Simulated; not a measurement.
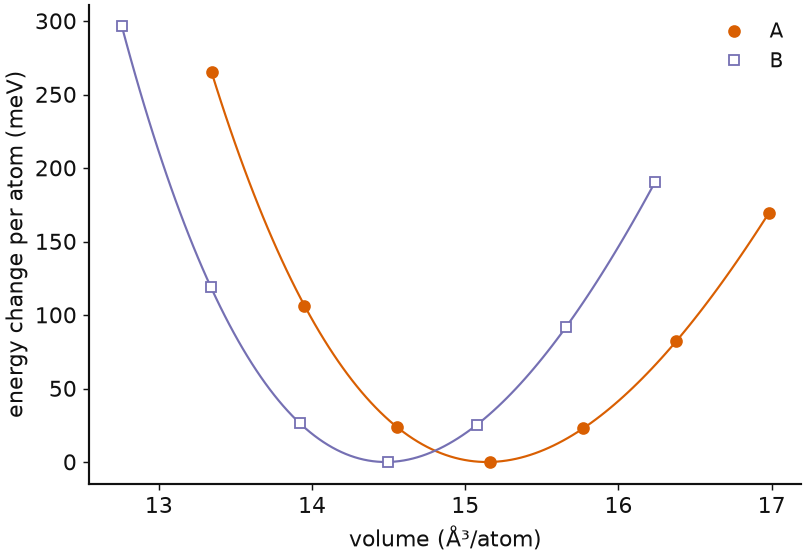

The figure compares two calculations of the energy against volume, each curve from its own zero. The first is for Ir, space group P6/mmm (No. 191).

The cell holds 3 atoms.

Method: plane-wave DFT, scalar-relativistic PAW made under PBE with cores redone for the functional, no dispersion; the given relaxed cell is scaled uniformly, energy at zero smearing counts from the unscaled cell, pressure at the given Fermi-Dirac smearing is positive in compression. Level: RPBE, no spin polarisation.

| setting | value |
| --- | --- |
| wave cutoff | 420 eV |
| smearing width | 0.1 eV |
| k mesh | 11×11×15 |

In the second, the level changes from RPBE to PBEsol, each curve being scaled from that level's own relaxed cell.

### Which of A and B is the second calculation, and what did the change do?

B. The equilibrium volume falls from 15.14 to 14.48 Å³/atom (−4.4 %) and the bulk modulus rises from 307 to 360 GPa (+17 %).

V0 and the bulk modulus come from third-order Birch–Murnaghan fits.

Wall times with 3 atoms in the input: PBEsol equation of state (7 runs), 5 to 7.7 s each; RPBE equation of state (7 runs), 5.1 to 6.7 s each. They ran on 2 threads (processor not recorded). The times give a sense of scale, and aren't a controlled comparison. The program was a development build.
